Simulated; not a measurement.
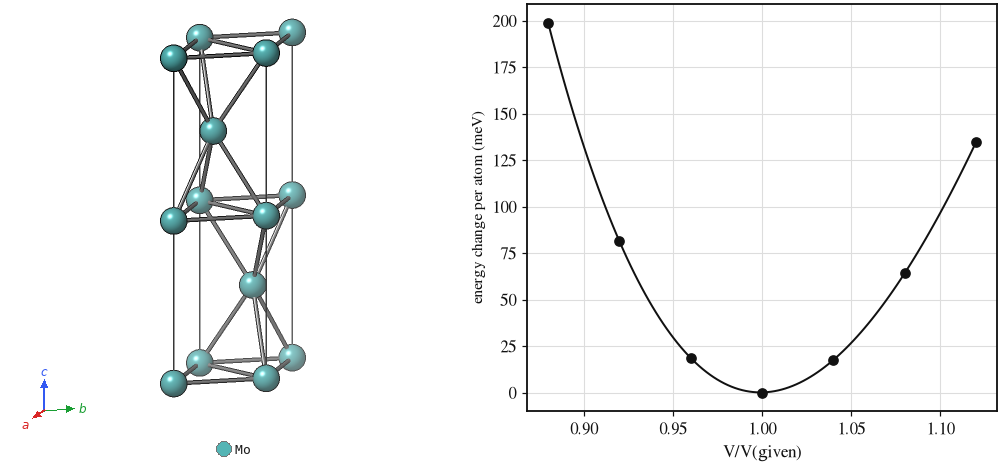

The figure shows the energy change per atom against V/V(given) for Mo, space group P6_3/mmc (No. 194). The conventional cell is drawn beside the plot.

Cell as given: a = 2.805 Å, b = 2.805 Å, c = 9.825 Å, α = 90.00°, β = 90.00°, γ = 120.00°; 4 atoms.

Calculation: plane-wave DFT, scalar-relativistic PAW made under PBE with cores redone for the functional, no dispersion; the given relaxed cell is scaled uniformly, energy at zero smearing counts from the unscaled cell, pressure at the given Fermi-Dirac smearing is positive in compression. Level: BLYP, no spin polarisation.

```
       setting    value
   wave cutoff   420 eV
smearing width   0.1 eV
        k mesh  14×14×4
```

V(given) is 16.73 Å³/atom.

This calculation gives: equilibrium volume 16.72 Å³/atom and bulk modulus 215 GPa.

Now the level changes from BLYP to RPBE, each curve being scaled from that level's own relaxed cell. The second calculation uses k mesh 15×15×4. Predict the effect.

The equilibrium volume falls from 16.72 to 16.30 Å³/atom (−2.5 %) and the bulk modulus rises from 215 to 229 GPa (+6.5 %).

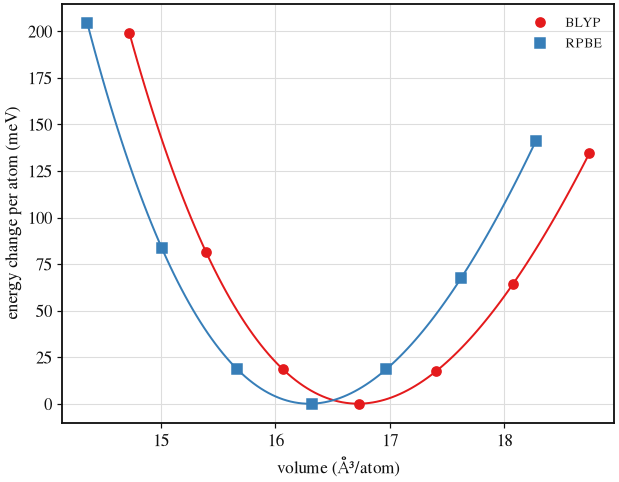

The two results together.

V0 and the bulk modulus come from third-order Birch–Murnaghan fits.

Wall time of the runs with 4 atoms in the input: RPBE equation of state (7 runs), 3.5 to 4.4 s each on 2 threads (processor not recorded); BLYP equation of state (7 runs), 4.2 to 6.3 s each on 2 threads of Arm Neoverse V1. Each time covers all that its run computed. Some hosts were shared, so the times are rough. The program was a development build.
